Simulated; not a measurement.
System: SrO (wurtzite type before relaxing), space group P6_3/mmc, 4 atoms in the cell, relaxed with r2SCAN; unstrained, a = 4.270 Å, c = 5.144 Å (hexagonal axes). All lengths are scaled by the strain listed, and the atoms are relaxed again with r2SCAN. Points keep the names and reduced coordinates of the unstrained primitive cell. Method: PBE, built-in PAW set, no spin polarisation, no spin-orbit coupling, 12×12×6 k mesh, 420 eV cutoff.

At 0 % the lowest conduction levels at the points plotted lie 2.66 eV (Γ), 3.71 eV (K), 4.32 eV (M) and 4.39 eV (H) above the valence top at Γ.

### How does each level move from −5.9 % to +4 %?

Γ falls by 0.82 eV, K goes from 3.54 through a maximum of 3.73 eV near −0.77 % to 3.61 eV, M falls by 0.39 eV and H falls by 0.26 eV. Straight lines through the points have slopes of −82 at Γ, −39 at M and −26 at H (meV for each 1 % of strain). The points bend away from straight lines by up to 0.04 eV, so these are means over the range. No slope is given for K, where the curve bends too much. The lowest is the one at Γ, over the whole range, so among these points the gap stays direct.

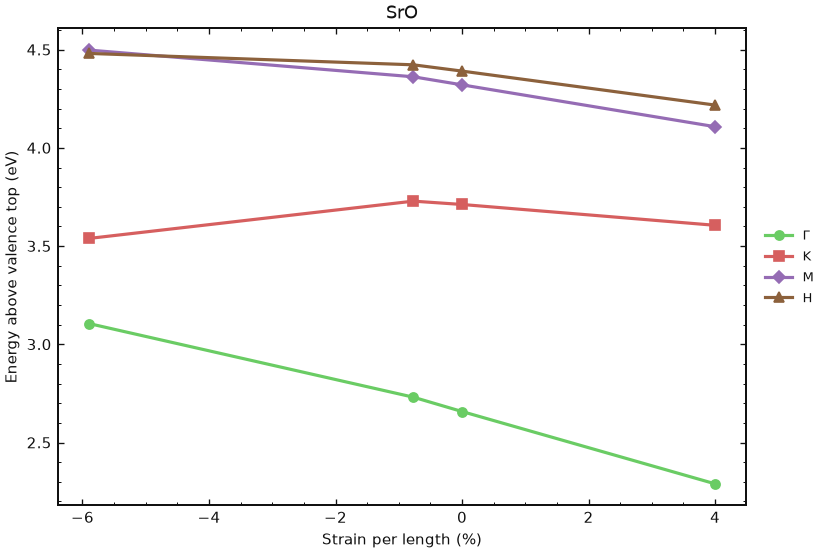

Lowest conduction level at each named k point, counted from the valence-band top at Γ. The names follow the standardised cell of this lattice; in reduced coordinates of the cell that was run, K is (0.333, 0.333, 0), M is (0.5, 0, 0) and H is (0.333, 0.333, 0.5).

| strain | Γ (eV) | K (eV) | M (eV) | H (eV) |
| --- | --- | --- | --- | --- |
| −5.9 % | 3.11 | 3.54 | 4.50 | 4.48 |
| −0.77 % | 2.73 | 3.73 | 4.36 | 4.42 |
| 0 % | 2.66 | 3.71 | 4.32 | 4.39 |
| +4 % | 2.29 | 3.61 | 4.11 | 4.22 |

LDA, GGA and most meta-GGA functionals understate gaps. The usual form of SrO is rocksalt.

Cost: 4 timed runs behind this (PBE single point; inputs of 4 atoms) took 1.9 to 4.5 s of wall time each, on 4 threads of Arm Neoverse N1 or Intel Xeon at 2.7 GHz (where recorded). Launch command of the longest: `dft run input.yaml --threads 4 --pin off --max-ram 3686MiB --backend cpu --events-out ev --progress --plain --runs-dir out`. Some hosts were shared, and the program was a development build.
